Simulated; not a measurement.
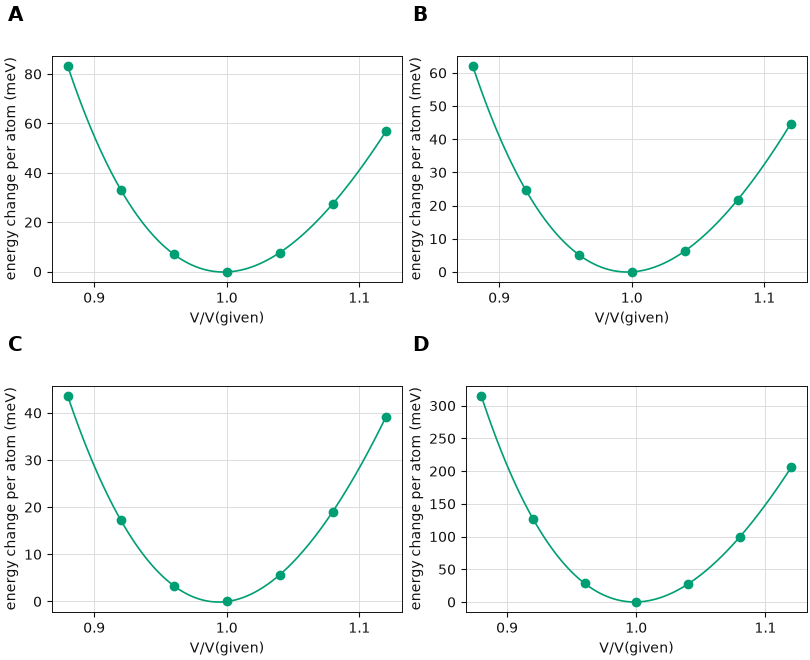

Each panel shows the energy change per atom against V/V(given) for one of these solids: Al, Im-3m (No. 229), 17.0 Å³/atom; As, Im-3m (No. 229), 19.0 Å³/atom; Os, Fm-3m (No. 225), 14.3 Å³/atom; Sc, Pm-3m (No. 221), 26.3 Å³/atom.

How it was computed, with an electronic-structure code: plane-wave DFT, scalar-relativistic PAW made under PBE with cores redone for the functional, no dispersion; the given relaxed cell is scaled uniformly, energy at zero smearing counts from the unscaled cell, pressure at the given Fermi-Dirac smearing is positive in compression. Level: PBE, no spin polarisation.

Q: Match the panels to the solids.

A: A is As (energy change per atom from 0.00 meV to 83.30 meV, V0 18.99 Å³/atom, B0 79.6 GPa); B is Al (energy change per atom from 0.00 meV to 62.13 meV, V0 16.91 Å³/atom, B0 68.5 GPa); C is Sc (energy change per atom from 0.00 meV to 43.63 meV, V0 26.13 Å³/atom, B0 35 GPa); D is Os (energy change per atom from 0 meV to 315 meV, V0 14.33 Å³/atom, B0 390 GPa).

Cost: 28 timed runs behind this (PBE equation of state) needed 1 to 3.9 s of wall time each (median 2.5 s), on one thread of Intel Xeon Platinum 8259CL (Skylake/Cascade Lake). The hosts were shared, so the times are rough. The program was a development build.
